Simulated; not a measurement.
Run report: ZnO, single-point calculation

- system: ZnO (8 atoms in the cell)
- method: DFT, LDA, PAW with the program's default frozen-core files, scalar-relativistic, no spin polarisation

It belongs to a series of runs on one base structure; here: bulk in the slab's orientation, PAW files.

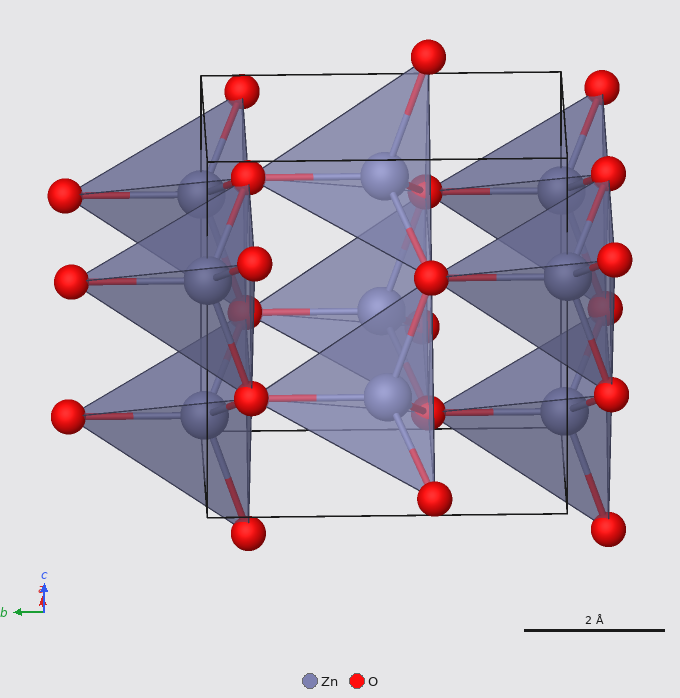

*The structure as given in the input (polyhedral view of the cell of the calculation, seen at an oblique angle; polyhedra are completed across the faces of the cell).*

### Input file
```yaml
crystal:
  lattice:
    - [-1.5932770047, 2.7596367227, 0.0]
    - [0.0, 0.0, 5.1530062734]
    - [4.7798310141, 2.7596367226, 0.0]
  atoms:
    - { symbol: Zn, position: [0.5, 0.998826915, 0.166666667] }
    - { symbol: Zn, position: [0.0, 0.998826915, 0.666666667] }
    - { symbol: Zn, position: [0.0, 0.498826915, 0.333333333] }
    - { symbol: Zn, position: [0.5, 0.498826915, 0.833333333] }
    - { symbol: O, position: [0.5, 0.377173085, 0.166666667] }
    - { symbol: O, position: [0.0, 0.377173085, 0.666666667] }
    - { symbol: O, position: [0.0, 0.877173085, 0.333333333] }
    - { symbol: O, position: [0.5, 0.877173085, 0.833333333] }
kpoints:
  mp_grid: { grid: [9, 6, 6] }
scf:
  occupations: { method: fermi_dirac, width: 0.02 }
hamiltonian:
  xc: lda
  pseudopotentials: { kind: paw }
output:
  forces: true
  stress: true
  eigenvalues: true
  write_density: true
  write_potential: true
  elf: true
  volumetric_format: npy
```

Hardware: 3 threads of Arm Neoverse V1, 24 GiB of memory available, shared host.

Launch command:
```bash
dft run input.yaml --threads 3 --pin off --max-ram 8192MiB --backend cpu --events-out ev --progress --plain --runs-dir out
```

### Output
```
Engine: dft, aarch64-unknown-linux-gnu
Pseudopotentials: kind: paw
Pseudopotential: Zn, paw, valence charge 12, recommended cutoff 420 eV (normal), Zn.paw
Pseudopotential: O, paw, valence charge 6, recommended cutoff 420 eV (normal), O.paw
Functional definition: SPW92
  exchange = slater_x
  correlation = pw_c
Crystal: 8 atoms, lattice volume = 90.628 Å³
Basis set: ecut = 420 eV, 1765 PW (Γ)
Bands: 44, of which v1, the nominal top of the filled ones, is band 36 counted from 1 (35 counted from 0)
Symmetry: 8 space group operations
Space group: P63mc (ITA 186), of the structure as read, at distance tolerance 4.5e-5 Å
k-points: 80 of 324 (time reversal used)
Non-local potential: Zn, projectors of the file, l = 0: 2, l = 1: 2, l = 2: 3, l = 3: 1
Non-local potential: O, projectors of the file, l = 0: 2, l = 1: 2, l = 2: 1
PAW form: soft (Blöchl's): semilocal exchange-correlation on the pseudo side does not see the compensation charge
PAW frozen core: Zn, regenerated for the run's functional, and the local potential with it (the file was generated under x = pbe(κ = 0.804, μ = 0.2195149727645171), c = pbe(β = 0.06672455060314922))
PAW frozen core: O, regenerated for the run's functional, and the local potential with it (the file was generated under x = pbe(κ = 0.804, μ = 0.2195149727645171), c = pbe(β = 0.06672455060314922))
PAW one-centre angular grid: Zn, 590 points (default); XC on 64 Gauss nodes
PAW one-centre angular grid: O, 110 points (default); XC on 64 Gauss nodes
Initial density: superposition of atomic densities (neutral atoms: chi_scale 0, normalization atom), corrected by the library's trained network
Initial wavefunctions: pseudopotential atomic-orbital guess
Functional: x = slater, c = lda
SCF iter   1: F=—  HF=-15207.949633 eV  |F-HF|=—  |Δ(HF+E_count)|=         —  Δρ=1.84e-2  dr2=2.57e-1  ethr=1.77e-3  ⟨swp⟩=6.3  Hψ=13494  notcnv=0  defer=2
preconditioner: auto → Resta (q_TF=auto, 2.626 Å⁻¹)  ε∞=7.7  [insulator: Δε(μ)=0.627 eV  Ē_g=12.826 eV  σ=0.020 eV  W_gap=1.00  n_scr=34 (ndim 8)  ℏωp=33.1 eV  f_vac=0.029  D(μ)=0.00/eV (n_scr^D=0)  ε∞_Penn≈7.7]
SCF iter   2: F=—  HF=-15207.881926 eV  |F-HF|=—  |Δ(HF+E_count)|=   6.77e-2  Δρ=3.70e-3  dr2=5.25e-3  ethr=3.58e-4  ⟨swp⟩=3.0  Hψ=7442  notcnv=0  defer=239
SCF iter   3: F=—  HF=-15207.880494 eV  |F-HF|=—  |Δ(HF+E_count)|=   1.43e-3  Δρ=2.10e-3  dr2=2.19e-3  ethr=7.30e-6  ⟨swp⟩=1.6  Hψ=3451  notcnv=0  defer=239
SCF iter   4: F=—  HF=-15207.879935 eV  |F-HF|=—  |Δ(HF+E_count)|=   5.59e-4  Δρ=7.36e-4  dr2=2.74e-4  ethr=3.05e-6  ⟨swp⟩=2.0  Hψ=5712  notcnv=0  defer=239
SCF iter   5: F=—  HF=-15207.879772 eV  |F-HF|=—  |Δ(HF+E_count)|=   1.63e-4  Δρ=1.93e-4  dr2=2.50e-5  ethr=3.80e-7  ⟨swp⟩=2.0  Hψ=5841  notcnv=0  defer=239
SCF iter   6: F=—  HF=-15207.879780 eV  |F-HF|=—  |Δ(HF+E_count)|=   7.81e-6  Δρ=2.64e-5  dr2=5.02e-7  ethr=3.47e-8  ⟨swp⟩=2.9  Hψ=6129  notcnv=0  defer=239
SCF iter   7: F=-15207.879780 eV  HF=-15207.879780 eV  |F-HF|=3.63e-8  |Δ(HF+E_count)|=   1.45e-7  Δρ=8.56e-6  dr2=6.42e-8  ethr=1.39e-10  ⟨swp⟩=12.5  Hψ=25244  notcnv=0
SCF 1 converged in 7 iterations: F = -15207.879780 eV  dr2 = 6.42e-8
  greatest PAW one-centre occupation: 0.987 electrons in one spin orbital (limit 2), on the Zn atom at site 1 (counted from 0), in its partial waves of l = 2
```

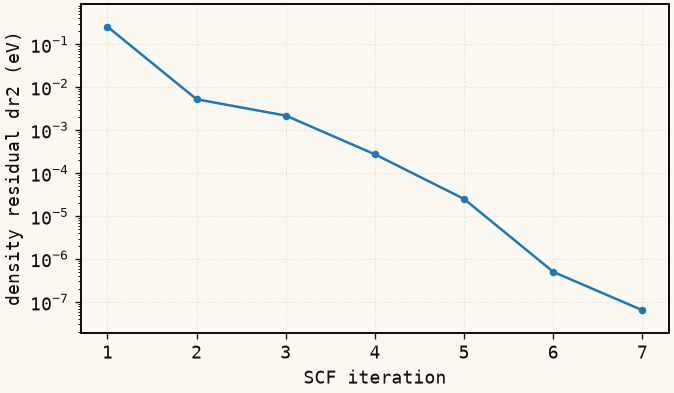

*Convergence of the self-consistent field: density residual dr2 against the SCF iteration.*

The residual falls at every step.

```
SCF converged after 7 iterations
Free energy (F): -15207.879780 eV
Harris-Foulkes:  -15207.879780 eV  (|F-HF|=3.63e-8)
Internal energy: -15207.879780 eV  (E = F + TS)
E sigma→0 (E₀):  -15207.879780 eV
Fermi energy:    7.948034 eV
--- Per-component energies (eV) ---
  E_band       = 139.604679
  E_kinetic    = 1224.331495
  E_local      = -7865.720745  (includes V_loc(G=0)·N_el)
  E_nonlocal   = 2688.531176
  E_hartree    = 3220.757296
  E_xc         = -829.376960
  E_vxc        = -583.796410  (∫ρ·V_xc dr)
  E_paw        = -7629.395019  (= ΣΔE_a)
  E_vpaw       = -1765.279285  (= ΣTr[D̂ρ^β])
  E_aug_tail   = 0.008734  (compensation charges beyond the density's cutoff)
  E_ewald      = -6023.632008
  E_core_change = 6.616251  (= ΣΔE_core)
  E_smearing   = -0.000000  (= −TS)
  E_closure    = -0.000000  (closes the sum)
  Σ components = -15207.879780   (vs F -15207.879780, Δ=0.00e0)
--- Forces (eV/Å), atoms counted from 1 ---
  atom   1  Zn    -0.00002294    -0.00001324    -0.00009044
  atom   2  Zn    -0.00002294    -0.00001324    -0.00009044
  atom   3  Zn     0.00002294     0.00001324    -0.00009044
  atom   4  Zn     0.00002294     0.00001324    -0.00009044
  atom   5  O      0.00001671     0.00000965     0.00005089
  atom   6  O      0.00001671     0.00000965     0.00005089
  atom   7  O     -0.00001671    -0.00000965     0.00005089
  atom   8  O     -0.00001671    -0.00000965     0.00005089
  max |Σ_I F_I| component: 1.58e-4 eV/Å
--- Stress (GPa, compression-positive) ---
        0.028824      -0.001708       0.000000
       -0.001708       0.030796       0.000000
        0.000000       0.000000       0.012359
  P = ⅓ Tr σ = 0.0240 GPa (0.240 kbar)
--- Band table (eV; the first three rows and the last of 80) ---
  k-point 0: bands = ["-10.6867", "-9.8778", "-9.8425", "-9.6196", "1.2156", "1.3749", "1.4281", "1.5101", "1.5101", "1.5477", "1.7198", "1.7198", "1.7804", "2.1513", "2.1987", "2.3711", "2.8214", "2.8214", "2.8486", "3.0175", "3.0574", "3.0574", "3.1123", "3.2021", "3.3605", "3.6854", "3.7748", "4.5139", "5.0924", "6.1360", "6.6347", "6.6796", "6.6797", "7.4329", "7.5387", "7.5387", "8.3394", "12.8324", "13.4236", "14.3256", "15.0020", "15.7312", "16.2492", "18.1980"]
  k-point 1: bands = ["-10.6418", "-9.9531", "-9.8220", "-9.6175", "1.1560", "1.4426", "1.4452", "1.5016", "1.5340", "1.5759", "1.7137", "1.7532", "1.7701", "2.0730", "2.2388", "2.3138", "2.8023", "2.8184", "2.8216", "2.9808", "3.0615", "3.0847", "3.1066", "3.3341", "3.3514", "3.4099", "3.9402", "4.6915", "5.2156", "6.2944", "6.4073", "6.5777", "6.7027", "7.0543", "7.3839", "7.4850", "8.9113", "12.8145", "13.1395", "14.8492", "15.0630", "15.7241", "16.2585", "18.3229"]
  k-point 2: bands = ["-10.5152", "-10.1267", "-9.7674", "-9.6407", "1.1294", "1.3251", "1.5202", "1.5970", "1.6094", "1.6475", "1.7359", "1.7677", "1.8505", "1.9254", "2.1696", "2.2385", "2.7070", "2.7509", "2.8195", "2.9061", "3.0708", "3.0941", "3.1561", "3.1992", "3.3367", "3.5262", "4.1887", "5.1822", "5.5293", "5.7169", "6.3037", "6.4077", "6.6348", "6.8827", "7.2324", "7.3335", "9.8260", "11.8487", "13.8870", "15.1051", "15.4421", "15.6953", "16.4245", "18.3925"]
  k-point 79: bands = ["-9.7464", "-9.7464", "-9.7464", "-9.7464", "1.0016", "1.0016", "1.0016", "1.0016", "2.0137", "2.0137", "2.0137", "2.0137", "2.0721", "2.0721", "2.0721", "2.0721", "3.0347", "3.0347", "3.0347", "3.0347", "3.1238", "3.1238", "3.1238", "3.1238", "3.6747", "3.6747", "3.6747", "3.6747", "5.9009", "5.9009", "5.9009", "5.9009", "6.0540", "6.0540", "6.0540", "6.0540", "13.1938", "13.1938", "13.1938", "13.1938", "16.1344", "16.1344", "16.1344", "16.1344"]
```

### File v_z.tsv
```
# z_ang	v_es[eV]	v_tot[eV]
# format = dft-planar-average/11
# xc	lda
# density_cutoff_ev	1680
# datasets	Zn=:simpson_from_first_knot:soft:shift=-1931363	O=:simpson_from_first_knot:soft:shift=-566719
# lattice	-1.593277005	2.759636723	0.000000000
# lattice	0.000000000	0.000000000	5.153006273
# lattice	4.779831014	2.759636723	0.000000000
# sites	8
# site	30	0.000000002	1.839757816	5.146961359
# site	30	3.186554011	1.839757816	5.146961359
# site	30	1.593277003	0.919878907	2.570458222
# site	30	3.186554008	3.679515629	2.570458222
# site	8	0.000000002	1.839757816	1.943575273
# site	8	3.186554011	1.839757816	1.943575273
# site	8	1.593277003	0.919878907	4.520078410
# site	8	3.186554008	3.679515629	4.520078410
0.000000	9.944384e0	1.404498e0
0.137982	9.502263e0	7.776045e-1
0.275964	8.198069e0	-1.066586e0
0.413946	6.299209e0	-3.768534e0
0.551927	4.375371e0	-6.587669e0
0.689909	2.705983e0	-9.085181e0
0.827891	1.497865e0	-1.096368e1
0.965873	7.353900e-1	-1.221117e1
1.103855	3.251536e-1	-1.293872e1
1.241837	-2.158694e-2	-1.347297e1
1.379818	-2.460236e-1	-1.376293e1
1.517800	-2.158694e-2	-1.347297e1
1.655782	3.251536e-1	-1.293872e1
1.793764	7.353900e-1	-1.221117e1
1.931746	1.497865e0	-1.096368e1
2.069728	2.705983e0	-9.085181e0
2.207709	4.375371e0	-6.587669e0
2.345691	6.299209e0	-3.768534e0
2.483673	8.198069e0	-1.066586e0
2.621655	9.502263e0	7.776045e-1
2.759637	9.944384e0	1.404498e0
2.897619	9.502263e0	7.776045e-1
3.035600	8.198069e0	-1.066586e0
3.173582	6.299209e0	-3.768534e0
3.311564	4.375371e0	-6.587669e0
3.449546	2.705983e0	-9.085181e0
3.587528	1.497865e0	-1.096368e1
3.725510	7.353900e-1	-1.221117e1
3.863491	3.251536e-1	-1.293872e1
4.001473	-2.158694e-2	-1.347297e1
4.139455	-2.460236e-1	-1.376293e1
4.277437	-2.158694e-2	-1.347297e1
4.415419	3.251536e-1	-1.293872e1
4.553401	7.353900e-1	-1.221117e1
4.691382	1.497865e0	-1.096368e1
4.829364	2.705983e0	-9.085181e0
4.967346	4.375371e0	-6.587669e0
5.105328	6.299209e0	-3.768534e0
5.243310	8.198069e0	-1.066586e0
5.381292	9.502263e0	7.776045e-1
```

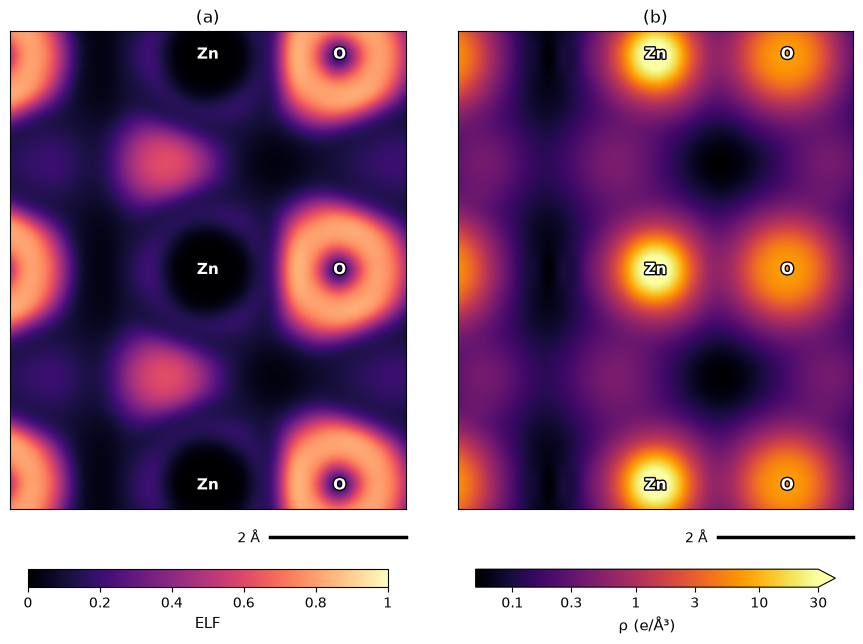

*(a) electron localisation function; (b) valence pseudo-density on the (101) plane of the calculation cell.*

Atoms in the plane: Zn and O. Zn–O (1.95 Å): ρ at the midpoint is about 0.66 e/Å³; the ELF is about 0.25 at the midpoint. Away from the nuclei the density in this plane falls to 0.05 e/Å³ at its lowest. In a PAW calculation such maps are meaningful between the atoms, not at the nuclei.

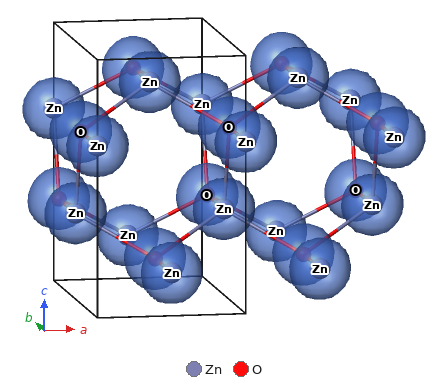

*Isosurface of the valence charge density (pseudo) at 1.5 e/Å³ (blue), seen slightly off an axis. Sticks mark near contacts. The outline is the calculation cell.*

At this value the density breaks into separate islands; it holds about 65 % of the electrons treated as valence. It is pinched off along the Zn–O (1.94 Å) contacts. On the grid the lowest density along these lines, outside the cores, is 0.64 e/Å³ (Zn–O, 1.94 Å).

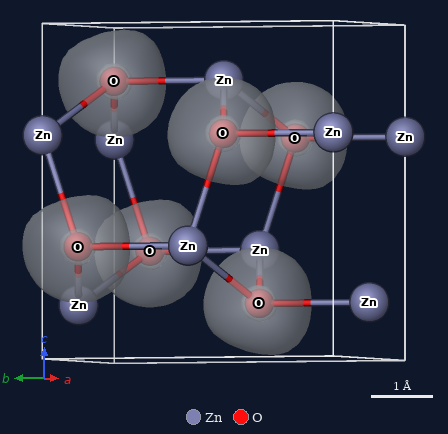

*Isosurface of the ELF at 0.6 (grey), seen at an oblique angle. Core shells and regions of very low density are left out. Sticks mark near contacts. The outline is the calculation cell.*

Values along some short contacts: Zn–O (1.94 Å): the ELF is about 0.25 at the midpoint.

### Key numbers

- outcome: converged
- space group (tolerance 0.01 Å): P6₃mc (186)
- electrons treated: 72
- free energy: −15207.8798 eV
- Fermi energy: 7.948 eV
- gap on the k-point mesh: 0.80 eV
- pressure: 0.02 GPa
- largest force (length of the vector): under 0.001 eV/Å
- wall time: 16 s (CPU time 46 s)
- peak memory: 0.5 GiB
